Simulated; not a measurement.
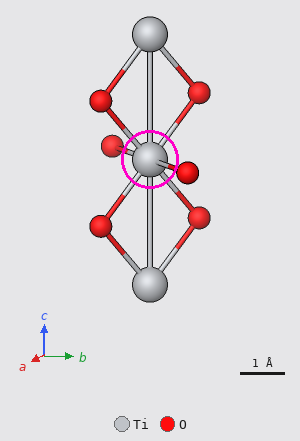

Perfect TiO$_{2}$. A ball-and-stick model of the atoms within 3.3 Å of one point, seen slightly off an axis.

Method: DFT, PBEsol, PAW, plane waves. (plane-wave cutoff 420 eV; k-point mesh 1 × 1 × 1; mesh shifted by (0.25, 0.25, 0.25); collinear spin) Fermi-Dirac smearing of 0.01 eV. A uniform background neutralises the charged cell. The axes drawn are those of the host's conventional cell.

A titanium atom is replaced by oxygen at the ringed place, in charge state +2. The supercell has 72 sites, and the atoms are relaxed at the host's cell.

Predict the relaxed surroundings of the defect.

In the host the Ti atom has 6 O at 1.94 to 1.98 Å; the O atom ends with 2 O at 1.30 Å. Of the host's atoms, an oxygen atom moves furthest from its site, by 0.37 Å. The O atom itself moves about 0.65 Å from where it was put, the exact value depending on how a shift of the host is counted. The cell ends without a net magnetic moment.

The relaxed defect, seen from the same direction:

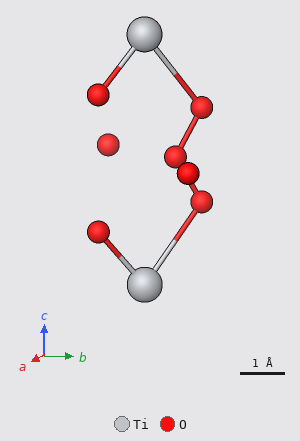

Limits of the set-up: the cell is charged, on a uniform background, and energies carry no finite-size correction.

The PBEsol relaxation behind this (72 atoms in its input) took 37 s of wall time on one NVIDIA GB300 GPU, with 8 threads of Arm Neoverse V2. Command: `dft run in.yaml --threads 8 --pin off --max-ram 118750MiB --runs-dir r --events-out ev --progress --plain --backend cuda --devices 0,`. The machine was shared, so the time is rough. The program was a development build.
